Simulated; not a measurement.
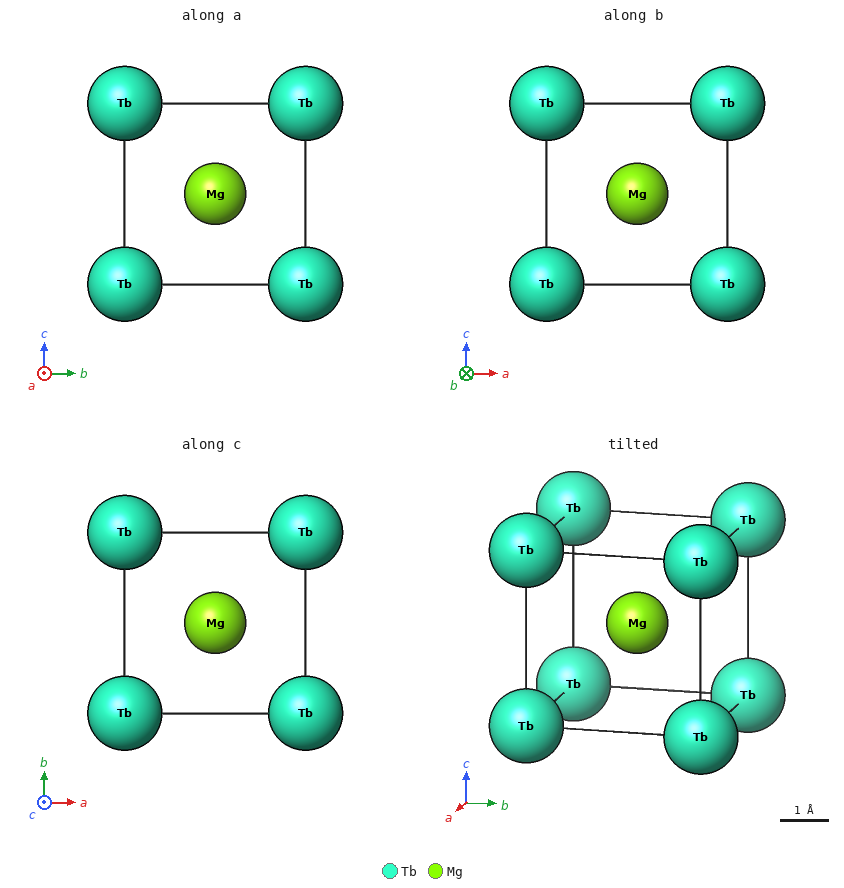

Drawn in the spheres-only manner and seen along the a axis, along the b axis, along the c axis and slightly off an axis. The box is the conventional unit cell; atoms on or close to its faces, edges and corners are drawn wherever they repeat.

Lattice parameters: a = 3.7977 Å, b = 3.7977 Å, c = 3.7977 Å, α = 90.000°, β = 90.000°, γ = 90.000°.

Q: Record the structure as a CIF in P1 with every atom of the cell.

A:
```cif
data_structure
_symmetry_space_group_name_H-M 'P 1'
_symmetry_Int_Tables_number 1
_cell_length_a 3.7977
_cell_length_b 3.7977
_cell_length_c 3.7977
_cell_angle_alpha 90.000
_cell_angle_beta 90.000
_cell_angle_gamma 90.000
_cell_volume 54.77
loop_
_atom_site_label
_atom_site_type_symbol
_atom_site_fract_x
_atom_site_fract_y
_atom_site_fract_z
_atom_site_occupancy
Tb1 Tb 0.0000 0.0000 0.0000 1
Mg1 Mg 0.5000 0.5000 0.5000 1
```

Provenance: a structure type known for this compound. Earlier steps of the study may have refined or changed the cell and positions. The program was used for an electronic-structure calculation on it.

The PBE+U single point behind this (4 atoms in its input) needed 6.1 s on 2 threads of Arm Neoverse V1, with a peak memory of 0.54 GiB. Command: `dft run input.yaml --threads 2 --pin off --max-ram 2662MiB --backend cpu --events-out ev --progress --plain --runs-dir out`. The host was shared, so the time is rough. The program was a development build.
